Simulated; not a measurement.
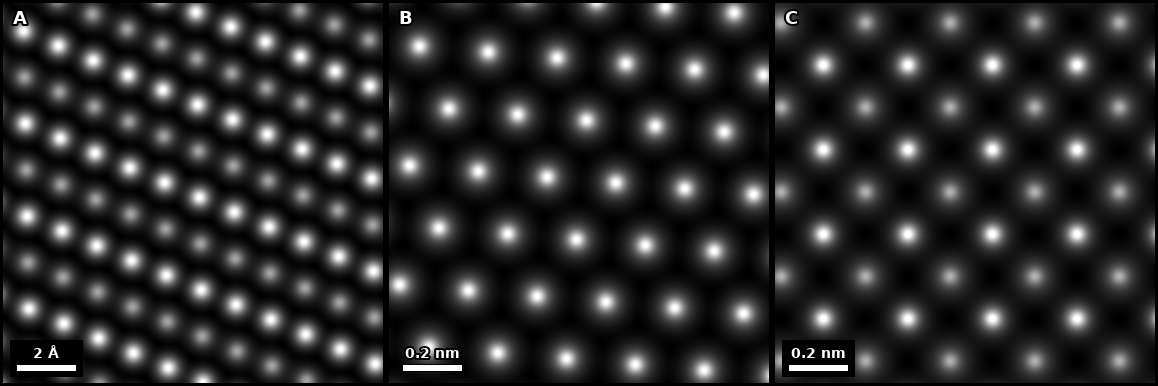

Three views of AlNi (Pm-3m, No. 221) along different zone axes. Computed as the sum of neutral-atom potentials (tabulated electron scattering factors, B = 0.5 Å²) projected along the beam and smoothed by 0.25 Å; brighter is more positive. The display is stretched by a gamma of 0.7; percentages refer to the linear signal. Atomic positions: the geometry relaxed with the program, DFT PBE, scalar-relativistic, plane waves, PAW; the starting structure was generated, so it need not be a known form of this composition.

```
Al Ni
1.0
     2.89314    0.00000    0.00000
     0.00000    2.89314    0.00000
     0.00000    0.00000    2.89314
Al Ni
1 1
Direct
  0.00000 0.00000 0.00000
  0.50000 0.50000 0.50000
```

Match the panels to the zone axes [001], [111] and [210].

A is [210]: projected cell 1.29 × 2.89 Å, 90°, plane group p2mm. B is [111]: projected cell 2.36 × 2.36 Å, 120°, plane group p6mm. C is [001]: projected cell 2.89 × 2.89 Å, 90°, plane group p4mm.

Timing: the PBE cell relaxation behind this (2 atoms in its input) took 28 s on one thread (processor not recorded). Command: `dft run input.yaml --threads 1 --pin off --max-ram 2560MiB --backend cpu --events-out ev --progress --plain --runs-dir out`. The program was a development build.
